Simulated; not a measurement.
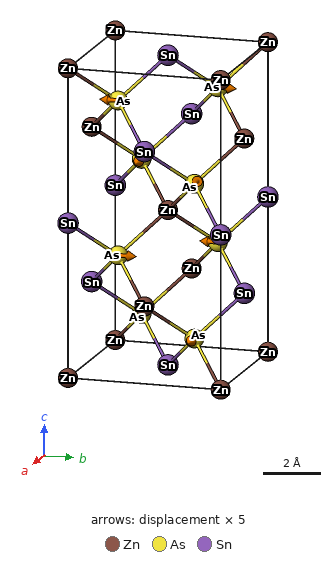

This is a relaxation of a crystal of ZnSnAs$_{2}$ (a generated structure, set up in I-42d). The starting structure is drawn; orange arrows show the displacements (the part carried along by the change of the cell is left out), 5 times their true length.

The picture is a ball-and-stick view of the conventional cell (2 times the calculation's cell), seen slightly off an axis. Lengths and directions refer to the drawn axes.

The calculation used an electronic-structure code, DFT, PBE, plane waves, PAW.

Input file:
```yaml
crystal:
  lattice:
    - [-2.8420067001, 2.8420067001, 5.6840134002]
    - [2.8420067001, -2.8420067001, 5.6840134002]
    - [2.8420067001, 2.8420067001, -5.6840134002]
  atoms:
    - { symbol: Zn, position: [0.0, 0.0, 0.0] }
    - { symbol: As, position: [0.375, 0.375, 0.5] }
    - { symbol: Zn, position: [0.75, 0.25, 0.5] }
    - { symbol: As, position: [0.125, 0.625, 0.0] }
    - { symbol: Sn, position: [0.5, 0.5, 0.0] }
    - { symbol: As, position: [0.875, 0.875, 0.5] }
    - { symbol: Sn, position: [0.25, 0.75, 0.5] }
    - { symbol: As, position: [0.625, 0.125, 0.0] }
kpoints:
  mp_grid: { grid: [6, 6, 6] }
hamiltonian:
  xc: pbe
scf:
  occupations: { method: fermi_dirac, width: 0.02 }
relax:
  f_tol: 0.005
  cell: {}
```

Which element moves most?

Arsenic: up to 0.14 Å, against 0.00 Å for zinc.

What happened in the run?

After 3 accepted moves (4 points after the start) the energy has fallen by 166 meV per atom. Largest force component: 1.9 eV/Å at the start, 0.003 eV/Å at the end. Pressure: 11.94 GPa at the start and 0.01 GPa at the end. The SCF was repeated once at an unchanged geometry on a basis and grid sized afresh for the cell, which shifted the energy by 1.1 meV per atom at most. The largest moves relative to the cell, 0.14 Å, are those of As2, As4, As6 and As8. As2 goes along −a. Zn and Sn stay in place. The volume changes by +14.4 %, with a = b 5.684 → 5.936 Å (+4.4 %), c 11.368 → 11.929 Å (+4.9 %). Some distances before and after: As2–Sn5 2.461 → 2.659 Å, As2–Zn3 2.461 → 2.495 Å. Bond angles that change, for instance: Zn1–As6–Zn3 109.5° → 114.9°, Sn5–As6–Sn7 109.5° → 104.6°, As2–Zn1–As6 109.5° → 106.6°. The space group stays I-42d (No. 122).
